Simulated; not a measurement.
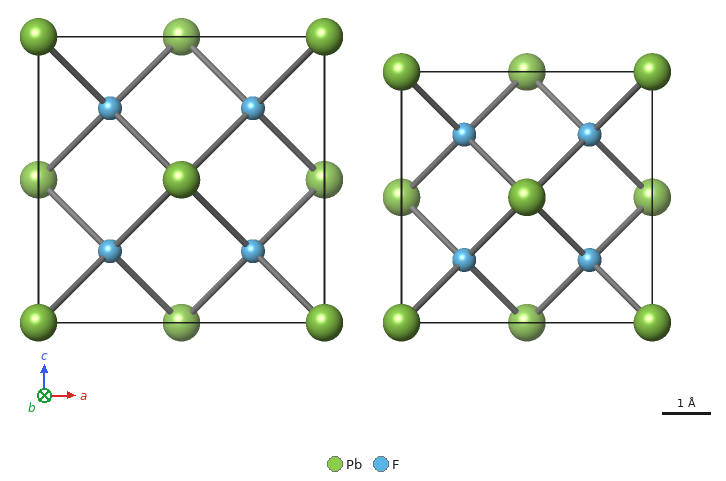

Two geometries of crystalline PbF$_{2}$ (a generated structure, set up in Fm-3m) (coarse preliminary run), drawn at one scale. One is the start of a relaxation, the other its converged end. The picture is a ball-and-stick view of the conventional cell (4 times the calculation's cell), seen along the b axis. Lengths and directions refer to the drawn axes.

These are results of an electronic-structure code, DFT PBE, scalar-relativistic, plane waves, PAW, not measurements. (plane-wave cutoff 420 eV; k-point mesh 6 × 6 × 6; occupations gaussian; smearing width 0.1 eV; no spin polarisation; cell and atoms relaxed; force threshold 0.05 eV/Å; at most 50 steps)

Question: Which geometry has the lower energy?

Answer: The left one is the relaxed one. After 7 accepted moves (10 points after the start) the energy has fallen by 843 meV per atom. All forces vanish by symmetry, so only the cell relaxes. Pressure: 66.96 GPa at the start and 0.07 GPa at the end. At 3 points the geometry stayed and the basis and grid were re-selected for the new cell (energy shift of 93.9 meV per atom at most each time). The atoms keep their places relative to the cell (all moves are under 0.005 Å). Cell: a = b = c 5.261 → 5.999 Å (+14.0 %). Volume +48.2 %. Near-neighbour distances that change, for instance: F–Pb 2.278 → 2.598 Å. The space group stays Fm-3m (No. 225).

Time and hardware: the PBE cell relaxation behind this (3 atoms in its input) needed 1.8 s (wall time) on 8 threads of AMD EPYC 9R45 (Zen 5), with a peak memory of 0.44 GiB. The command was `dft run input.yaml --threads 8 --pin off --max-ram 14336MiB --backend cpu --events-out ev --progress --plain --runs-dir out`. The host was shared, and the program was a development build.
